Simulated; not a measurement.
Density-of-states calculation of LaI₂ (part 1 of 2)

System: LaI₂ (3 atoms in the cell).
Method: DFT PBE0 form with exact-exchange fraction 0.2, scalar-relativistic, plane waves, PAW, no spin polarisation.

Figures and captions count atoms from 1; the log counts them from 0 in places.

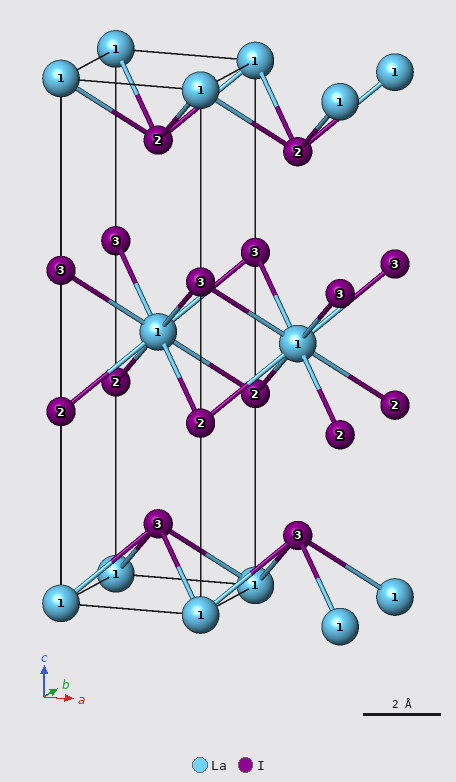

The structure as given in the input (ball-and-stick view of the cell 2 times as large as that of the calculation, set on its symmetry axes, repeated 2 × 1 × 1, seen slightly off an axis; atoms are numbered from 1 in the order of the input).

**Key numbers**

- outcome: converged
- space group (tolerance 0.01 Å): I4/mmm (139)
- electrons treated: 45
- free energy: −21289.1109 eV
- Fermi energy: 10.255 eV
- gap on the k-point mesh: none (metallic)
- pressure: 0.97 GPa
- largest force (length of the vector): 0.046 eV/Å
- hardware: 4 threads of Arm Neoverse V1, 24 GiB of memory available, shared host
- wall time: 2.7 min (CPU time 10 min)
- peak memory: 4.8 GiB

**Notes**

The program warns: the exchange loop's threshold is looser than advised for the stress; the SCF threshold is looser than advised for the printed stress. The cell holds an odd number of electrons but the run has no spin polarisation.

**Input file**
```yaml
crystal:
  lattice:
    - [-1.9573229482, 1.9573229482, 7.011265169]
    - [1.9573229482, -1.9573229482, 7.011265169]
    - [1.9573229482, 1.9573229482, -7.011265169]
  atoms:
    - { symbol: La, position: [0.0, 0.0, 0.0] }
    - { symbol: I, position: [0.365510896, 0.365510896, 0.0] }
    - { symbol: I, position: [0.634489104, 0.634489104, 0.0] }
basis:
  ecutwfc: 420
  ecutrho_ratio: 4
kpoints:
  mp_grid: { grid: [6, 6, 6] }
hamiltonian:
  xc: { exchange: pbe, correlation: pbe, exx: { coeff: 0.2 } }
scf:
  occupations: { method: gaussian, width: 0.05 }
  n_extra_bands: 10
output:
  forces: true
  stress: true
  eigenvalues: true
  populations: true
  hubbard: { sites: [{ species: La, l: f }] }
  dos: { projected: true, de: 0.02 }
  write_density: true
  write_potential: true
  elf: true
  volumetric_format: npy
```

Launched with:
```bash
dft run input.yaml --threads 4 --pin off --max-ram 6144MiB --backend cpu --events-out ev --progress --plain --runs-dir out
```

**The program's output**
```
Warning: output.stress: scf.convergence.dr2_threshold = 1e-7 eV (the SCF's general default) is looser than the 3e-10 eV advised for a printed stress (1e-10 eV for each atom of the cell: 3). What an SCF threshold leaves in a stress goes as its square root, and in the free energy as the threshold itself, and one threshold admits the most on a small cell: of the crystals measured, under no hybrid functional and no lock of the moments, on runs that ended without the residual-converged pass, on stresses that held no estimate of that error, the worst erred by over 100 MPa in a component at 1e-7 eV an atom and by under 5 at 1e-10. Set scf.convergence.dr2_threshold to 3e-10 eV or tighter. The threshold is an SCF's pass mark: one that does not reach it within its budget of iterations ends unconverged, or closes short of it on a stop that the run arms, and scf.convergence.dr2_threshold's page says what that costs each kind of run
Warning: output.stress: scf.exx.energy_threshold = 1e-6 eV is looser than the 3e-8 eV advised for a stress under a hybrid functional (1e-8 eV for each atom of the cell: 3). Every SCF of the exchange loop can meet its threshold on dr2 while the loop round them stops early: no threshold on dr2 bounds what that leaves in the stress. Set scf.exx.energy_threshold to 3e-8 eV or tighter. The threshold is the loop's pass mark: a loop that does not reach it within its budget of cycles ends unconverged, and scf.exx.energy_threshold's page has the law
basis.fft_grid_basis auto: the FFT boxes are laid along the combinations [[1, -1, 0], [0, 1, 0], [1, 0, 1]] of the cell's own vectors, 5.536, 7.538 and 3.915 Å long. The dense box has 40×54×27 points. Along the cell's own vectors, as sized, it would have 54×54×54, 2.70 times as many. Of the 16 symmetry operations that the crystal satisfies within crystal.symmetry.tolerance (time reversal apart; of a slab, those that keep its plane) the dense box along the cell's own vectors carries 16, and the one as laid loses 14 of those. basis.fft_grid_basis: typed keeps the cell's own vectors: state it where this run's energies or levels are differenced outside the engine with another run's, or held beside a run that keeps those vectors. Those combinations have planes normal to reciprocal vector 3, as the cell's own vectors have. Each planar average written beside output.write_density, output.write_potential has a row for each plane of the box: 27. The volumetric files lie along those combinations, not along the cell's own vectors: a cube or XSF file states them, and fields.json those of NumPy files.
La: projections on atomic orbitals take those of the free atom [Kr 4d10] 4f0 5s2 5p6 5d1 6s2, of charge +0.00 (hamiltonian.pseudopotentials.projection_atoms); the dataset's partial waves leave at most 1.9e-5 of an orbital's norm unspanned inside its sphere
scf.n_extra_bands = 10 over 23 filled bands (N_el = 45.0): the run solves 33 bands
Engine: dft, aarch64-unknown-linux-gnu
Pseudopotentials: kind: paw
Pseudopotential: La, paw, valence charge 11, recommended cutoff 420 eV (normal), La.paw
Pseudopotential: I, paw, valence charge 17, recommended cutoff 420 eV (normal), I.paw
Functional definition: unnamed
  parameter a_1 = 0.2
  exchange = (1 - a_1)*pbe_x + a_1*exact_x
  correlation = pbe_c
Crystal: 3 atoms, lattice volume = 107.444 Å³
Basis set: ecut = 420 eV, 2123 PW (Γ), FFT grids on a1−a2, a2, a1+a3, exchange–correlation on 80×108×54 points (8 copies of the dense FFT grid, shifted against one another)
Bands: 33, of which v1, the nominal top of the filled ones, is band 23 counted from 1 (22 counted from 0)
Symmetry: 16 space group operations
Space group: I4/mmm (ITA 139), of the structure as read, at distance tolerance 4.8e-5 Å
k-points: 30 of 216
Non-local potential: La, projectors of the file, l = 0: 3, l = 1: 2, l = 2: 2, l = 3: 3
Non-local potential: I, projectors of the file, l = 0: 2, l = 1: 2, l = 2: 2, l = 3: 2
PAW form: soft (Blöchl's): semilocal exchange-correlation on the pseudo side does not see the compensation charge
PAW frozen core: La, regenerated for the run's functional, and the local potential with it (the file was generated under x = pbe(κ = 0.804, μ = 0.2195149727645171), c = pbe(β = 0.06672455060314922))
PAW frozen core: I, regenerated for the run's functional, and the local potential with it (the file was generated under x = pbe(κ = 0.804, μ = 0.2195149727645171), c = pbe(β = 0.06672455060314922))
PAW one-centre angular grid: La, 590 points (default); XC on 64 Gauss nodes
PAW one-centre angular grid: I, 590 points (default); XC on 64 Gauss nodes
Initial density: superposition of atomic densities (neutral atoms: chi_scale 0, normalization atom), corrected by the library's trained network
Initial wavefunctions: pseudopotential atomic-orbital guess
Functional: x = pbe(κ = 0.804, μ = 0.2195149727645171), c = pbe(β = 0.06672455060314922), warm-up for x = 0.8 pbe(κ = 0.804, μ = 0.2195149727645171) + 0.2 exact, c = pbe(β = 0.06672455060314922)
SCF iter   1: F=—  HF=-21280.146379 eV  |F-HF|=—  |Δ(HF+E_count)|=         —  Δρ=3.77e-3  dr2=5.83e-2  ethr=1.77e-3  ⟨swp⟩=5.8  Hψ=4055  notcnv=0
preconditioner: auto → Kerker (q_TF=auto, 2.360 Å⁻¹)  [metal: Δε(μ)=0.034 eV  Ē_g=7.730 eV  σ=0.050 eV  W_gap=0.36  n_scr=24 (ndim 8)  ℏωp=14.8 eV  f_vac=0.043  D(μ)=3.71/eV (n_scr^D=32)]
SCF iter   2: F=—  HF=-21280.142219 eV  |F-HF|=—  |Δ(HF+E_count)|=   4.16e-3  Δρ=2.52e-3  dr2=2.95e-2  ethr=1.30e-4  ⟨swp⟩=3.2  Hψ=2034  notcnv=0  defer=3
iter 3 solved again at ethr=2.43e-6 eV; its pass at ethr=6.55e-5 eV (dr2=1.09e-3 eV) is discarded
SCF iter   3: F=—  HF=-21280.137932 eV  |F-HF|=—  |Δ(HF+E_count)|=   4.29e-3  Δρ=7.14e-4  dr2=1.10e-3  ethr=2.43e-6  ⟨swp⟩=2.9  Hψ=4163  notcnv=0  defer=1
SCF iter   4: F=—  HF=-21280.137910 eV  |F-HF|=—  |Δ(HF+E_count)|=   2.23e-5  Δρ=2.96e-4  dr2=4.04e-4  ethr=2.43e-6  ⟨swp⟩=2.3  Hψ=1888  notcnv=0  defer=1
SCF iter   5: F=—  HF=-21280.137902 eV  |F-HF|=—  |Δ(HF+E_count)|=   8.39e-6  Δρ=1.09e-4  dr2=5.83e-5  ethr=8.98e-7  ⟨swp⟩=3.1  Hψ=1935  notcnv=0  defer=1
SCF iter   6: F=—  HF=-21280.137916 eV  |F-HF|=—  |Δ(HF+E_count)|=   1.38e-5  Δρ=5.71e-5  dr2=6.41e-6  ethr=1.30e-7  ⟨swp⟩=3.8  Hψ=1909  notcnv=0
SCF iter   7: F=—  HF=-21280.137919 eV  |F-HF|=—  |Δ(HF+E_count)|=   3.81e-6  Δρ=2.78e-5  dr2=9.86e-7  ethr=1.43e-8  ⟨swp⟩=4.0  Hψ=2404  notcnv=0
SCF iter   8: F=—  HF=-21280.137919 eV  |F-HF|=—  |Δ(HF+E_count)|=   1.79e-8  Δρ=7.77e-6  dr2=9.19e-8  ethr=2.19e-9  ⟨swp⟩=3.4  Hψ=2236  notcnv=0
SCF iter   9: F=—  HF=-21280.137920 eV  |F-HF|=—  |Δ(HF+E_count)|=   6.41e-8  Δρ=2.59e-6  dr2=1.39e-8  ethr=2.04e-10  ⟨swp⟩=4.4  Hψ=2031  notcnv=0
SCF iter  10: F=—  HF=-21280.137920 eV  |F-HF|=—  |Δ(HF+E_count)|=   4.62e-9  Δρ=9.48e-7  dr2=1.28e-9  ethr=3.10e-11  ⟨swp⟩=3.3  Hψ=1895  notcnv=0
SCF iter  11: F=-21280.137920 eV  HF=-21280.137920 eV  |F-HF|=5.09e-11  |Δ(HF+E_count)|=   1.23e-9  Δρ=2.69e-7  dr2=1.47e-10  ethr=2.84e-12  ⟨swp⟩=4.3  Hψ=2479  notcnv=0
SCF 1 converged in 11 iterations: F = -21280.137920 eV  dr2 = 1.47e-10
  greatest PAW one-centre occupation: 0.999 electrons in one spin orbital (limit 2), on the I atom at site 2 (counted from 0), in its partial waves of l = 2
Initial density: handed on by an earlier stage of this run
Initial wavefunctions: those handed on with the density
Functional: x = 0.8 pbe(κ = 0.804, μ = 0.2195149727645171) + 0.2 exact, c = pbe(β = 0.06672455060314922)
Frozen-core exchange: fock
iter 1 solved again at ethr=1.44e-4 eV; its pass at ethr=1.00e-1 eV (dr2=6.48e-2 eV) is discarded
SCF iter   1: F=—  HF=-21289.123138 eV  |F-HF|=—  |Δ(HF+E_count)|=         —  Δρ=5.09e-3  dr2=7.47e-2  ethr=1.44e-4  ⟨swp⟩=6.8  Hψ=5253  notcnv=0
preconditioner: auto → none  [insulator: Δε(μ)=0.115 eV  Ē_g=7.848 eV  σ=0.050 eV  W_gap=0.70  n_scr=24 (ndim 8)  ℏωp=12.9 eV  f_vac=0.033  D(μ)=2.04/eV (n_scr^D=12)]
SCF iter   2: F=—  HF=-21289.099915 eV  |F-HF|=—  |Δ(HF+E_count)|=   2.32e-2  Δρ=2.10e-3  dr2=2.33e-2  ethr=1.44e-4  ⟨swp⟩=5.6  Hψ=3160  notcnv=0
SCF iter   3: F=—  HF=-21289.094699 eV  |F-HF|=—  |Δ(HF+E_count)|=   5.22e-3  Δρ=8.13e-4  dr2=3.10e-3  ethr=4.75e-5  ⟨swp⟩=4.4  Hψ=2684  notcnv=0  defer=1
SCF iter   4: F=—  HF=-21289.094425 eV  |F-HF|=—  |Δ(HF+E_count)|=   2.73e-4  Δρ=3.48e-4  dr2=2.02e-3  ethr=2.40e-6  ⟨swp⟩=3.3  Hψ=2254  notcnv=0
SCF iter   5: F=—  HF=-21289.094438 eV  |F-HF|=—  |Δ(HF+E_count)|=   1.27e-5  Δρ=8.09e-5  dr2=1.95e-3  ethr=1.42e-7  ⟨swp⟩=4.0  Hψ=2162  notcnv=0
SCF iter   6: F=-21289.094438 eV  HF=-21289.094438 eV  |F-HF|=4.39e-8  |Δ(HF+E_count)|=   2.39e-7  Δρ=9.68e-6  dr2=8.58e-8  ethr=1.11e-8  ⟨swp⟩=3.9  Hψ=2621  notcnv=0
SCF 2 converged in 6 iterations: F = -21289.094438 eV  dr2 = 8.58e-8
  Residual-converged pass: ⟨swp⟩=4.1  Hψ=2906  notcnv=0  max |occ|·‖R‖ = 6.5e-6 eV (tolerance 6.7e-6 eV)  dr2=7.93e-8  dr2_onsite=1.42e-8  max |Δocc| = 3.9e-10
hybrid outer 1: dexx = +1.202e-2 eV, tail = 5.64e-3 eV
Frozen-core exchange: fock
SCF iter   1: F=—  HF=-21289.108524 eV  |F-HF|=—  |Δ(HF+E_count)|=         —  Δρ=4.00e-4  dr2=1.95e-3  ethr=6.27e-5  ⟨swp⟩=5.4  Hψ=2489  notcnv=0
preconditioner: auto → none  [insulator: Δε(μ)=0.060 eV  Ē_g=7.469 eV  σ=0.050 eV  W_gap=0.53  n_scr=24 (ndim 8)  ℏωp=12.9 eV  f_vac=0.034  D(μ)=1.40/eV (n_scr^D=2)]
SCF iter   2: F=—  HF=-21289.108432 eV  |F-HF|=—  |Δ(HF+E_count)|=   9.17e-5  Δρ=1.07e-4  dr2=1.66e-3  ethr=6.62e-7  ⟨swp⟩=3.6  Hψ=2311  notcnv=0
SCF iter   3: F=—  HF=-21289.108431 eV  |F-HF|=—  |Δ(HF+E_count)|=   7.42e-7  Δρ=2.37e-5  dr2=3.69e-7  ethr=1.53e-8  ⟨swp⟩=3.6  Hψ=2502  notcnv=0
SCF iter   4: F=—  HF=-21289.108431 eV  |F-HF|=—  |Δ(HF+E_count)|=   3.34e-8  Δρ=3.81e-6  dr2=1.47e-8  ethr=8.20e-10  ⟨swp⟩=4.2  Hψ=2997  notcnv=0
SCF iter   5: F=—  HF=-21289.108431 eV  |F-HF|=—  |Δ(HF+E_count)|=   2.34e-9  Δρ=1.18e-6  dr2=1.61e-9  ethr=3.26e-11  ⟨swp⟩=4.4  Hψ=2776  notcnv=0
SCF iter   6: F=-21289.108431 eV  HF=-21289.108431 eV  |F-HF|=2.91e-11  |Δ(HF+E_count)|=  1.46e-11  Δρ=2.42e-7  dr2=4.72e-11  ethr=3.59e-12  ⟨swp⟩=4.0  Hψ=2342  notcnv=0
SCF 3 converged in 6 iterations: F = -21289.108431 eV  dr2 = 4.72e-11
  Residual-converged pass: ⟨swp⟩=4.0  Hψ=2535  notcnv=0  max |occ|·‖R‖ = 2.7e-7 eV (tolerance 2.7e-7 eV)  dr2=5.07e-11  dr2_onsite=1.20e-11  max |Δocc| = 6.3e-12
hybrid outer 2: dexx = +1.286e-3 eV, tail = 3.37e-3 eV, Δε = 5.88e-2 eV (about 7.01e-2 eV left of the loop's levels), ΔF = 4.91e-2 eV/Å (tail 2.75e-1)
Frozen-core exchange: fock
```
